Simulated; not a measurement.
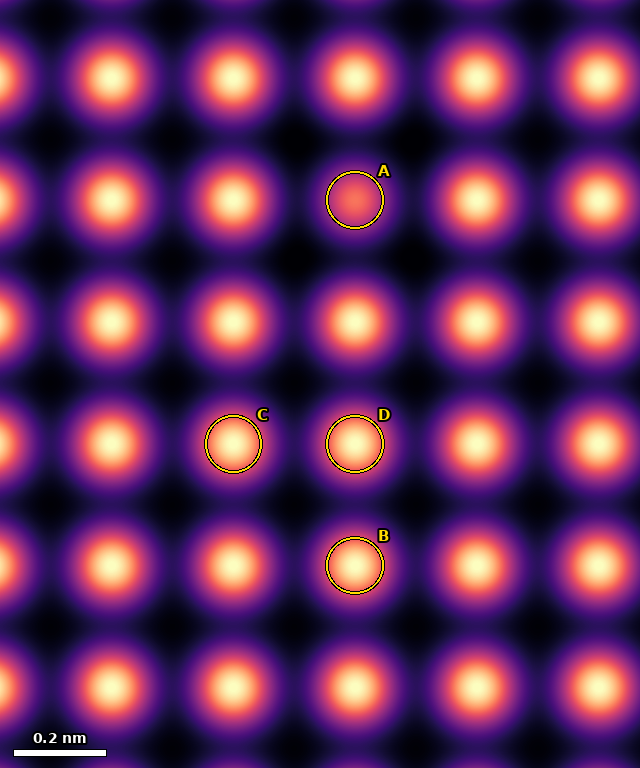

Z-contrast image of Na (Fm-3m, No. 225) along [001]. Simulated incoherent Z contrast: every atom adds Z^1.8 spread by a probe of 1.30 Å full width; channelling and multiple scattering are left out. The probe carries 25 % of its weight in a tail 2.5 times as wide. The display is stretched by a gamma of 0.8; percentages refer to the linear signal.

The sample is 3 repeats (16.0 Å) thick. One point defect was put into the perfect crystal, without relaxing the atoms around it. Brightness is counted from the darkest point of the image. Host structure: the geometry given to an electronic-structure calculation, possibly off equilibrium; the starting structure was generated, so it need not be a known form of this composition.

Question: Which ringed column holds the defect, and does it scatter more or less than its equals?

Answer: A; it scatters less. The column holds 3 atoms (Na) through the sample, and one Na atom is missing, so its peak drops to about 65 % of that of its equals.

Time and hardware: the PBE single point behind this took 2.1 s of wall time on 2 threads (processor not recorded). The program was a development build.
